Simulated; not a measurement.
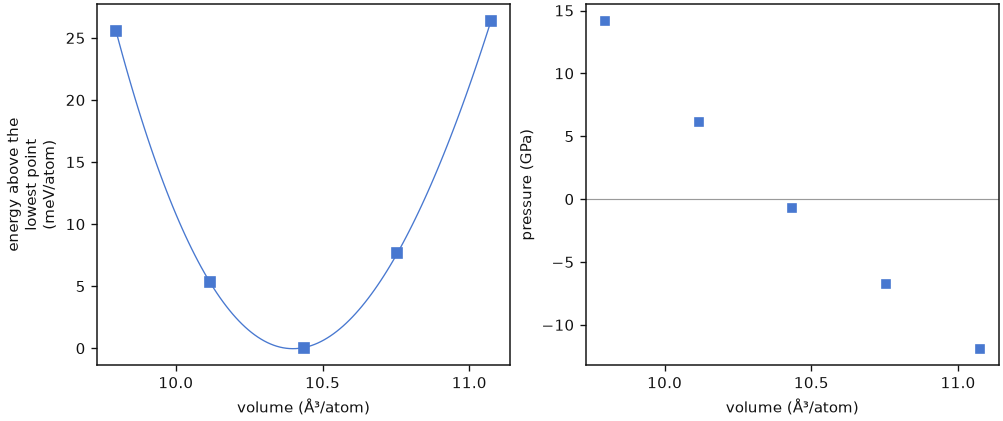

Plotted: energy above the lowest point and pressure against volume for AlN, space group F-43m (No. 216) (one of a set of cubic test structures, which need not be the stable phase).

How it was computed, with a development build: equation of state of a cubic crystal from periodic Kohn-Sham density functional theory without spin, third-order Birch-Murnaghan fit to the free energies; pressure corrected for the finite basis. Level: HSE06.

structure type zinc blende; atoms in cell 2; space group number 216; lattice centring face-centred primitive; k mesh 4×4×4; occupation method Fermi–Dirac; occupation width 0.05 eV; wave cutoff 420 eV; datasets soft-1 PAW; density tolerance 1e-10 eV; bands 8; density cutoff ratio 4; search for lower states default; exchange singularity regularized.

Give the fitted equation-of-state parameters.

Answer. A third-order Birch–Murnaghan fit gives V0 = 10.40 Å³/atom, B0 = 213 GPa and B′ = 3.8.

How does the pressure vary with volume?

Answer. It falls from 14.2 GPa at volume 9.80 Å³/atom to −11.9 GPa at 11.07 Å³/atom, and changes sign near 10.40 Å³/atom.

Keep in mind: cubic model structure, not the ambient form; modest k-mesh, values are not fully converged in k.

The computed values:

```tsv
volume (Å³/atom)	energy above the lowest point (meV/atom)	pressure (GPa)
9.80	25.5	14.2
10.12	5.4	6.2
10.44	0.0	-0.7
10.75	7.7	-6.7
11.07	26.4	-11.9
```
